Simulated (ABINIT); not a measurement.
ZrB: positron calculation (part 1 of 2)

The run: positron calculation of ZrB (Cmmm, 2 atoms in the cell). Method and program: Kohn-Sham DFT of a periodic cell, LDA-PZ, JTH PAW LDA v2.0, no spin polarisation (ABINIT 10.8.3).

The structure was made by a generator; it need not be a known phase.

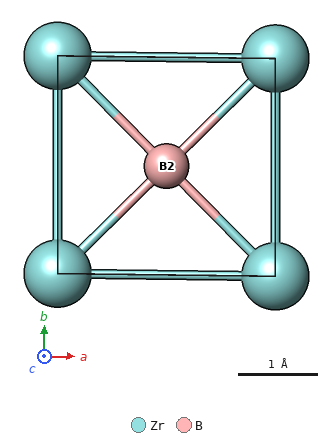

Figure 1. The structure (ball-and-stick view of the cell of the calculation, along the c axis; atoms are numbered from 1 in the order of the input). An atom can appear more than once, as a periodic image. Near neighbours in the periodic cell (some may lie outside the picture): Zr has 4 B at 1.96 to 1.99 Å and 4 Zr at 2.79 Å; B has 4 Zr at 1.96 to 1.99 Å.

**Input**
```
ndtset 2

pp_dirpath "./"
pseudos "Zr.LDA_PW-JTH.xml, B.LDA_PW-JTH.xml"

structure "poscar:POSCAR"
natom 2
chkprim 0
chksymtnons 0
tolsym 1.0e-6

ecut 435.382180 eV
pawecutdg 32.0
pawovlp 30

ixc 2

nstep 80

iomode 3
prteig 0
prtebands 0
prtwf 0

kptopt1 1
ngkpt1 7 7 5
nshiftk1 1
shiftk1 0.0 0.0 0.0
nband1 12
occopt1 3
tsmear1 0.05 eV
tolvrs1 1.0e-10
prtden1 1

positron2 1
ixcpositron2 11
getden2 1
kptopt2 0
nkpt2 1
kpt2 0.0 0.0 0.0
nband2 1
occopt2 2
occ2 1.0
posocc2 1.0
toldfe2 1.0e-7
nline2 10
nnsclo2 2
optforces2 0
optstress2 0
prtden2 0
```

**File POSCAR**
```
ZrB
1.0
    1.9614334600     -1.9857162700      0.0000000000
    1.9614334600      1.9857162700      0.0000000000
    0.0000000000      0.0000000000      4.0139456300
Zr B
1 1
Direct
    0.0000000000      0.0000000000      0.5000000000  Zr
    0.5000000000      0.5000000000      0.5000000000  B
```

Hardware: 1 thread of Arm Neoverse V1, 112 GiB of memory available, shared host.

Run as:
```bash
abinit run.abi > log 2>&1
```

**What the program printed**
```
.Version 10.8.3 of ABINIT
 DATASET    1 : space group Cm m m (# 65); Bravais oC (1-face-center ortho.)
================================================================================
 Values of the parameters that define the memory need for DATASET  1.
     intxc =       0    ionmov =       0      iscf =      17    lmnmax =      18
     lnmax =       6     mgfft =      30  mpssoang =       3    mqgrid =    3001
     natom =       2  nloc_mem =       2    nspden =       1   nspinor =       1
    nsppol =       1      nsym =       8    n1xccc =       1    ntypat =       2
    occopt =       3   xclevel =       1
       mpw =         654          nfft =       12000          nkpt =          48
 PAW method is used; the additional fine FFT grid is defined by:
   mgfftf=        40    nfftf =     36000
================================================================================
================================================================================

 DATASET    2 : space group Cm m m (# 65); Bravais oC (1-face-center ortho.)
================================================================================
 Values of the parameters that define the memory need for DATASET  2.
     intxc =       0    ionmov =       0      iscf =      17    lmnmax =      18
     lnmax =       6     mgfft =      30  mpssoang =       3    mqgrid =    3001
     natom =       2  nloc_mem =       2    nspden =       1   nspinor =       1
    nsppol =       1      nsym =       8    n1xccc =       1    ntypat =       2
    occopt =       2   xclevel =       1
       mpw =         335          nfft =       12000          nkpt =           1
 PAW method is used; the additional fine FFT grid is defined by:
   mgfftf=        40    nfftf =     36000
================================================================================
================================================================================

--------------------------------------------------------------------------------
------------- Echo of variables that govern the present computation ------------
--------------------------------------------------------------------------------
 -outvars: echo values of preprocessed input variables --------
            acell      1.0000000000E+00  1.0000000000E+00  1.0000000000E+00 Bohr
              amu      9.12240000E+01  1.08110000E+01
          chkprim           0
      chksymtnons           0
             ecut      1.60000000E+01 Hartree
           getden1          0
           getden2          1
              ixc           2
      ixcpositron1          1
      ixcpositron2         11
           jdtset        1    2
           kptopt1          1
           kptopt2          0
         kptrlatt        7    0    0      0    7    0      0    0    5
          kptrlen1     3.69210233E+01
          kptrlen2     3.00000000E+01
            natom           2
            nband1         12
            nband2          1
           ndtset           2
            ngfft          20      20      30
          ngfftdg          30      30      40
             nkpt1         48
             nkpt2          1
            nline1          4
            nline2         10
           nnsclo1          0
           nnsclo2          2
            nstep          80
             nsym           8
           ntypat           2
           occopt1          3
           occopt2          2
        optforces1          2
        optforces2          0
        optstress1          1
        optstress2          0
        pawecutdg      3.20000000E+01 Hartree
          pawovlp      3.0000000000E+01
         positron1          0
         positron2          1
           prtden1          1
           prtden2          0
        prtebands           0
           prteig           0
            prtwf           0
            rprim      3.7065720536E+00 -3.7524599141E+00  0.0000000000E+00
                       3.7065720536E+00  3.7524599141E+00  0.0000000000E+00
                       0.0000000000E+00  0.0000000000E+00  7.5852579250E+00
           shiftk1     0.00000000E+00  0.00000000E+00  0.00000000E+00
           shiftk2     5.00000000E-01  5.00000000E-01  5.00000000E-01
          spgroup          65
           toldfe1     0.00000000E+00 Hartree
           toldfe2     1.00000000E-07 Hartree
           tolsym      1.00000000E-06
           tolvrs1     1.00000000E-10
           tolvrs2     0.00000000E+00
           tsmear1     1.83746611E-03 Hartree
           tsmear2     1.00000000E-02 Hartree
            typat      1  2
           useylm           1
           xangst      0.0000000000E+00  0.0000000000E+00  2.0069728150E+00
                       1.9614334600E+00  0.0000000000E+00  2.0069728150E+00
            xcart      0.0000000000E+00  0.0000000000E+00  3.7926289625E+00
                       3.7065720536E+00  0.0000000000E+00  3.7926289625E+00
             xred      0.0000000000E+00  0.0000000000E+00  5.0000000000E-01
                       5.0000000000E-01  5.0000000000E-01  5.0000000000E-01
            znucl       40.00000    5.00000

================================================================================

 chkinp: Checking input parameters for consistency, jdtset=   1.

 chkinp: Checking input parameters for consistency, jdtset=   2.

================================================================================
== DATASET  1 ==================================================================

--- !DatasetInfo
iteration_state: {dtset: 1, }
dimensions: {natom: 2, nkpt: 48, mband: 12, nsppol: 1, nspinor: 1, nspden: 1, mpw: 654, }
cutoff_energies: {ecut:  16.0, pawecutdg:  32.0, }
electrons: {nelect:   1.50000000E+01, charge:   0.00000000E+00, occopt:   3.00000000E+00, tsmear:   1.83746611E-03, }
meta: {optdriver: 0, ionmov: 0, optcell: 0, iscf: 17, paral_kgb: 0, }
...

 Exchange-correlation functional for the present dataset will be:
  LDA: Perdew-Zunger-Ceperley-Alder - ixc=2
  J.P.Perdew and A.Zunger, PRB 23, 5048 (1981)

 Real(R)+Recip(G) space primitive vectors, cartesian coordinates (Bohr,Bohr^-1):
 R(1)=  3.7065721 -3.7524599  0.0000000  G(1)=  0.1348955 -0.1332459  0.0000000
 R(2)=  3.7065721  3.7524599  0.0000000  G(2)=  0.1348955  0.1332459  0.0000000
 R(3)=  0.0000000  0.0000000  7.5852579  G(3)=  0.0000000  0.0000000  0.1318347
 Unit cell volume ucvol=  2.1100311E+02 bohr^3
 Angles (23,13,12)=  9.00000000E+01  9.00000000E+01  9.07049568E+01 degrees

 Coarse grid specifications (used for wave-functions):

 getcut: wavevector=  0.0000  0.0000  0.0000  ngfft=  20  20  30
         ecut(hartree)=     16.000   => boxcut(ratio)=   2.10602

 Fine grid specifications (used for densities):

 getcut: wavevector=  0.0000  0.0000  0.0000  ngfft=  30  30  40
         ecut(hartree)=     32.000   => boxcut(ratio)=   2.07085

--- Pseudopotential description ------------------------------------------------
- pspini: atom type   1  psp file is ./Zr.LDA_PW-JTH.xml
 Pseudopotential format is: paw10
 basis_size (lnmax)=  6 (lmn_size= 18), orbitals=   0   0   1   1   2   2
 Spheres core radius: rc_sph= 2.22030268
 Shapefunction is BESSEL type: shapef(r,l)=aa(1,l)*jl(q(1,l)*r)+aa(2,l)*jl(q(2,l)*r)
 Radius for shape functions =  2.22030268
 Compensation charge density is not taken into account in XC energy/potential

- pspini: atom type   2  psp file is ./B.LDA_PW-JTH.xml
 Pseudopotential format is: paw10
 basis_size (lnmax)=  4 (lmn_size=  8), orbitals=   0   0   1   1
 Spheres core radius: rc_sph= 1.70616958
 Shapefunction is SIN type: shapef(r)=[sin(pi*r/rshp)/(pi*r/rshp)]**2
 Radius for shape functions =  1.40269776
 Compensation charge density is not taken into account in XC energy/potential

   2.92343690E+02                                ecore*ucvol(ha*bohr**3)
--------------------------------------------------------------------------------

================================================================================

--- !BeginCycle
iteration_state: {dtset: 1, }
solver: {iscf: 17, nstep: 80, nline: 4, wfoptalg: 10, }
tolerances: {tolvrs: 1.00E-10, }
...

     iter   Etot(hartree)      deltaE(h)  residm     nres2
 ETOT  1  -50.430567026091    -5.043E+01 3.940E-01 1.650E+01
 ETOT  2  -50.381801429768     4.877E-02 2.335E-02 1.665E+00
 ETOT  3  -50.372323817096     9.478E-03 1.413E-02 2.384E-01
 ETOT  4  -50.370288464255     2.035E-03 1.135E-02 1.038E-02
 ETOT  5  -50.370279554573     8.910E-06 8.619E-04 1.394E-03
 ETOT  6  -50.370271338011     8.217E-06 8.591E-04 7.865E-05
 ETOT  7  -50.370271649145    -3.111E-07 5.353E-04 2.567E-06
 ETOT  8  -50.370271657393    -8.248E-09 3.628E-04 5.085E-08
 ETOT  9  -50.370271657348     4.502E-11 2.401E-04 1.537E-09
 ETOT 10  -50.370271657357    -9.031E-12 9.008E-05 5.815E-11

 At SCF step   10       nres2   =  5.81E-11 < tolvrs=  1.00E-10 =>converged.

 Cartesian components of stress tensor (hartree/bohr^3)
  sigma(1 1)= -3.59951558E-03  sigma(3 2)=  0.00000000E+00
  sigma(2 2)= -3.49019590E-03  sigma(3 1)=  0.00000000E+00
  sigma(3 3)=  1.00934962E-04  sigma(2 1)=  0.00000000E+00

--- !ResultsGS
iteration_state: {dtset: 1, }
comment   : Summary of ground state results
lattice_vectors:
- [  3.7065721,  -3.7524599,   0.0000000, ]
- [  3.7065721,   3.7524599,   0.0000000, ]
- [  0.0000000,   0.0000000,   7.5852579, ]
lattice_lengths: [   5.27443,    5.27443,    7.58526, ]
lattice_angles: [ 90.000,  90.000,  90.705, ] # degrees, (23, 13, 12)
lattice_volume:   2.1100311E+02
convergence: {deltae: -9.031E-12, res2:  5.815E-11, residm:  9.008E-05, diffor: null, }
etotal    :  -5.03702717E+01
entropy   :   0.00000000E+00
fermie    :   3.18393098E-01
cartesian_stress_tensor: # hartree/bohr^3
- [ -3.59951558E-03,   0.00000000E+00,   0.00000000E+00, ]
- [  0.00000000E+00,  -3.49019590E-03,   0.00000000E+00, ]
- [  0.00000000E+00,   0.00000000E+00,   1.00934962E-04, ]
pressure_GPa:   6.8539E+01
xred      :
- [  0.0000E+00,   0.0000E+00,   5.0000E-01, Zr]
- [  5.0000E-01,   5.0000E-01,   5.0000E-01,  B]
cartesian_forces: # hartree/bohr
- [ -0.00000000E+00,  -0.00000000E+00,  -0.00000000E+00, ]
- [ -0.00000000E+00,  -0.00000000E+00,  -0.00000000E+00, ]
force_length_stats: {min:   0.00000000E+00, max:   0.00000000E+00, mean:   0.00000000E+00, }
...

 Integrated electronic density in atomic spheres:
 ------------------------------------------------
 Atom  Sphere_radius  Integrated_density
    1        2.22030          9.70427637
    2        1.70617          2.15799023

================================================================================

 ----iterations are completed or convergence reached----
```

Time and hardware: the ABINIT run behind this (2 atoms in its input) needed 11 s of wall time on one thread of Arm Neoverse V1. The machine was shared, so the time is rough.
